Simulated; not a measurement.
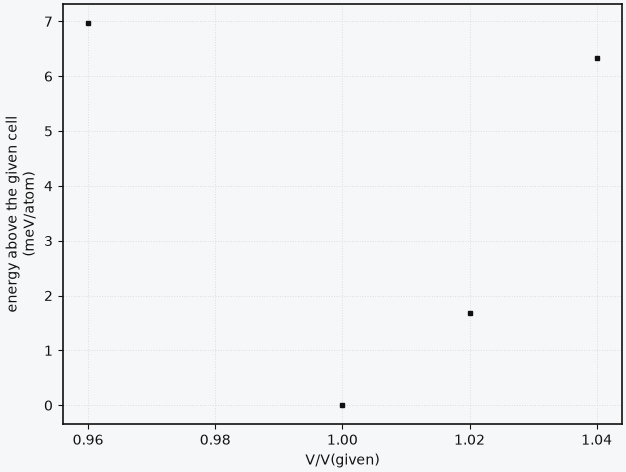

The picture above shows the energy above the given cell against V/V(given) for BaTe, space group Fm-3m (No. 225) (cell built by us, not taken from a database).

Starting cell:
```xyz
2
Lattice="0.0000 3.4849 3.4849 3.4849 0.0000 3.4849 3.4849 3.4849 0.0000" Properties=species:S:1:pos:R:3 pbc="T T T"
Ba    3.4849    3.4849    3.4849
Te    0.0000    0.0000    0.0000
```

Computed with an electronic-structure code: plane-wave density functional theory, PAW datasets, Gaussian smearing 0.05 eV: equation of state, the given zero-pressure cell scaled in volume with shape and atoms relaxed (as far as symmetry leaves them free). Level: PBE with D3(BJ), no spin polarisation. The state reached is without moments.

exact exchange fraction 0; fraction rule fixed; exchange screening 0 1/Å; wave cutoff 420 eV; k mesh 6×6×6.

V(given) is 42.32 Å³/atom.

The point at V/V(given) 0.98 is left out of the plot. What does the calculation give there?

```
V/V(given)  energy above the given cell (meV/atom)
      0.98                                    1.64
```

Note: no spin-orbit coupling, which matters for these elements.

Time and hardware: 5 of the runs behind this (inputs of 2 atoms) took 0.72 to 1.8 s of wall time each (median 0.87 s), on 4 threads of Arm Neoverse V1. Launch command: `dft run input.yaml --threads 4 --pin off --max-ram 8192MiB --backend cpu --events-out ev --progress --plain --runs-dir out`. The hosts were shared, and the program was a development build.
